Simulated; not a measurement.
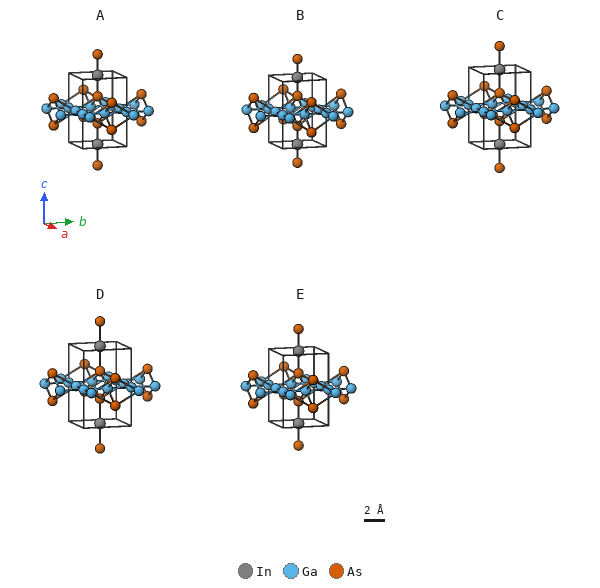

5 geometries from one relaxation of crystalline InGa3As2 (a generated structure, set up in P4/mmm) (coarse preliminary run), in shuffled order. The picture is a ball-and-stick view of the cell of the calculation, seen slightly off an axis.

All numbers below come from an electronic-structure code, DFT PBE, scalar-relativistic, plane waves, PAW. Set-up: plane-wave cutoff 420 eV; k-point mesh 4 × 4 × 4; occupations gaussian; smearing width 0.1 eV; no spin polarisation; cell and atoms relaxed; force threshold 0.04 eV/Å; at most 70 steps.

### Put them in the order of the run, from the start to the converged end.

B, A, E, C, D. They are steps 0, 1, 2, 3, 8, at +1477 meV per atom, +458 meV per atom, +167 meV per atom, +32.2 meV per atom relative to the last. After 6 accepted moves (8 points after the start) the energy has fallen by 1477 meV per atom. Largest force component: 19 eV/Å at the start, 0.02 eV/Å at the end. Pressure: 34.89 GPa at the start and 0.14 GPa at the end. The SCF was repeated twice at an unchanged geometry on a basis and grid sized afresh for the cell, which shifted the energy by 8.5 meV per atom at most. The largest moves relative to the cell, 0.37 Å, are those of As atoms. Ga and In stay in place. The volume changes by +36.7 %, with a = b 4.672 → 5.082 Å (+8.8 %), c 6.887 → 7.957 Å (+15.5 %). Near-neighbour distances that change, for instance: As–In 1.895 → 2.562 Å, Ga–Ga 2.336 → 2.541 Å, As–Ga 2.803 → 2.909 Å. Among the angles between lasting bonds that change: As–Ga–As 112.9° → 121.7°, As–Ga–As 67.1° → 58.3°, Ga–As–Ga 112.9° → 121.7°. The space group stays P4/mmm (No. 123).

Time and hardware: the PBE cell relaxation behind this (6 atoms in its input) took 3.7 min (wall time) on one thread of Intel Xeon at 2.5 GHz (Skylake/Cascade Lake), with a peak memory of 0.57 GiB. Launch command: `dft run input.yaml --threads 1 --pin off --max-ram 2560MiB --backend cpu --events-out ev --progress --plain --runs-dir out`. The host was shared, and the program was a development build.
